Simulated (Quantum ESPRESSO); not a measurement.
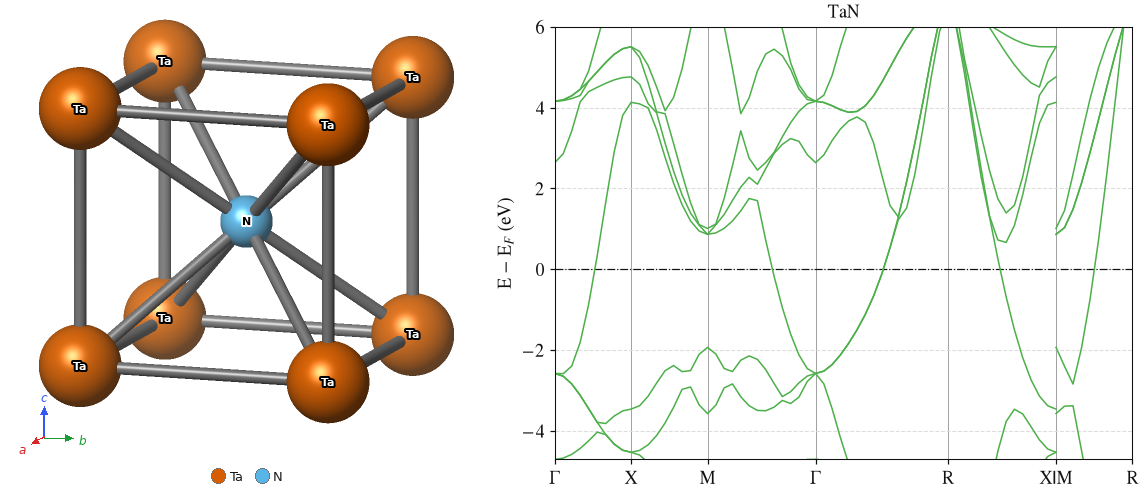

Band structure, beside the structure. Energies are counted from the Fermi level.

System: CsCl-type TaN, space group Pm-3m (No. 221), 2 atoms in the cell.

```cif
data_structure
_symmetry_space_group_name_H-M 'P 1'
_symmetry_Int_Tables_number 1
_cell_length_a 2.7323
_cell_length_b 2.7323
_cell_length_c 2.7323
_cell_angle_alpha 90.000
_cell_angle_beta 90.000
_cell_angle_gamma 90.000
_cell_volume 20.40
loop_
_atom_site_label
_atom_site_type_symbol
_atom_site_fract_x
_atom_site_fract_y
_atom_site_fract_z
_atom_site_occupancy
Ta1 Ta 0.00000 0.00000 0.00000 1
N1 N 0.50000 0.50000 0.50000 1
```

Computed with Quantum ESPRESSO 7.5: PBEsol, GBRV 1.5 PBEsol, no spin polarisation, no spin-orbit coupling, 8×8×8 k mesh, 762 eV cutoff, Fermi-Dirac smearing of 0.05 eV.

> Does this material conduct, going by its bands?

A metal: 2 bands cross the Fermi level along this path.

> On which lines of the path do bands cross the Fermi level?

Bands cross the Fermi level on Γ–X, M–Γ, Γ–R, R–X and M–R, and not on X–M.

Spin-orbit coupling is left out, which matters for Ta. The k mesh is thin for a metal, so its Fermi level is uncertain by some hundredths of an eV. The usual form of TaN is the ε phase (P-62m). The cell was built from a pattern and not relaxed, so its bond lengths can be off. Bands are joined in order of energy, so crossings between the computed points show as kinks or gaps.

Cost: a run of the Quantum ESPRESSO calculation behind this (2 atoms in its input) took 3.2 min of wall time on one thread of Arm Neoverse V1. The host was shared with other jobs.
